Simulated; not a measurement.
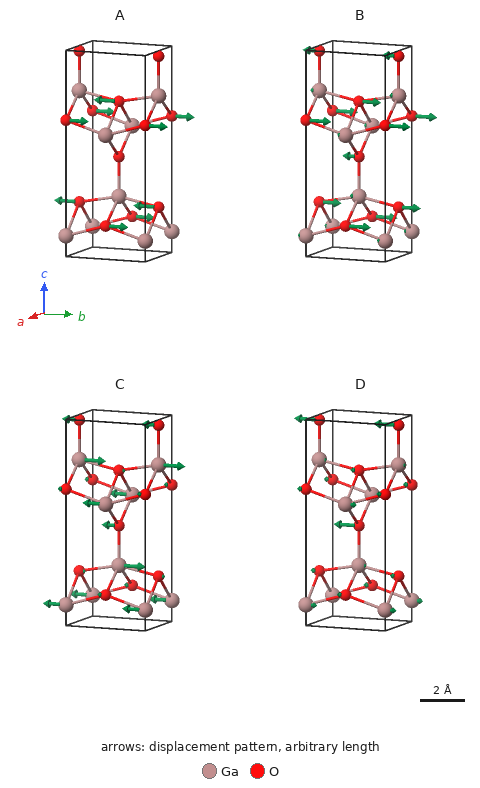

Four optical modes of a crystal of Ga2O3 (a generated structure) at the zone centre, in no order. Displacements are drawn as green arrows; their common scale and sign are arbitrary. The picture is a ball-and-stick view of the conventional cell (2 times the calculation's cell), seen slightly off an axis. Lengths and directions refer to the drawn axes.

Theory: DFT PBE, scalar-relativistic, plane waves, PAW. Set-up: plane-wave cutoff 420 eV; k-point mesh 10 × 8 × 8; occupations fixed; no spin polarisation.

Frequencies are those without the non-analytic (LO–TO) term.

Rank the modes by frequency, softest first.

Answer. C (177 cm⁻¹), D (236 cm⁻¹), B (331 cm⁻¹), A (636 cm⁻¹). C, B₂: All motion is along b; the kinetic energy is shared as Ga 94 %, O 6 %. D, B₂: All motion is along b; it mainly bends the Ga–O bonds; the kinetic energy is shared as O 78 %, Ga 22 %. B, B₂: All motion is along b; the kinetic energy is shared as O 92 %, Ga 8 %. A, B₂: The Ga atoms hardly move; all motion is along b; the kinetic energy is shared as O 99 %, Ga 1 %.

Time and hardware: the PBE phonon run behind this took 36 min (wall time) on one thread of Intel Xeon 6975P-C (Granite Rapids), with a peak memory of 2.2 GiB. Launch command: `dft run input.yaml --threads 1 --pin off --max-ram 2560MiB --backend cpu --events-out ev --progress --plain --runs-dir out`. The host was shared with other jobs. The program was a development build.
